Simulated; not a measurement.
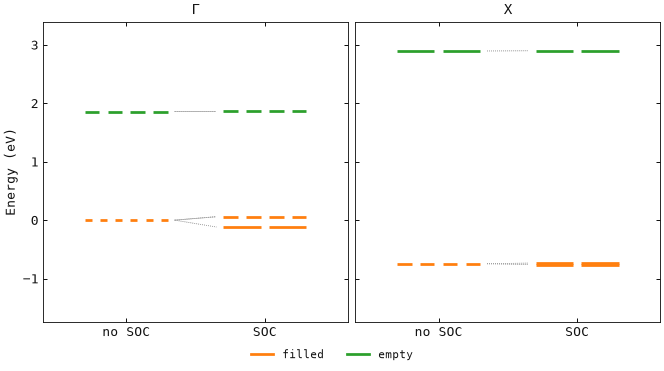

Levels at Γ and X, each bar one state with spin counted. Zero is the valence top without spin-orbit coupling, and the two sets are aligned on the mean of the six top valence states at Γ.

System: CsCl-type BaO, space group Pm-3m, 2 atoms in the cell, relaxed with r2SCAN; cubic a = 3.319 Å. Run without spin-orbit coupling: PBE, built-in PAW set, 8×8×8 k mesh, 420 eV cutoff, Fermi-Dirac smearing of 0.02 eV. Run with it: PBE, built-in PAW set, 8×8×8 k mesh, 420 eV cutoff, fixed occupations. Neither carries moments.

Question: How does spin-orbit coupling split the valence top at Γ?

Answer: The threefold valence top at Γ (six states with spin) splits into a fourfold level on top and a twofold one 0.18 eV below it, the split-off level.

Question: What happens to the direct gaps?

Answer: The vertical gap goes from 1.86 to 1.80 eV at Γ and from 3.64 to 3.63 eV at X.

Question: And the smallest gap over all k points computed?

Answer: It narrows from 1.86 eV (valence top at Γ, conduction bottom at Γ) to 1.80 eV.

LDA, GGA and most meta-GGA functionals understate gaps. The usual form of BaO is rocksalt.

Run times: of two timed runs behind this (inputs of 2 atoms), the shorter took 4.6 s of wall time and the longer 14 s, on 2 threads (processor not recorded). For example: PBE band structure, 4.6 s. Launch command: `dft run input.yaml --threads 2 --pin off --max-ram 2211MiB --backend cpu --events-out ev --progress --plain --runs-dir out`. The program was a development build.
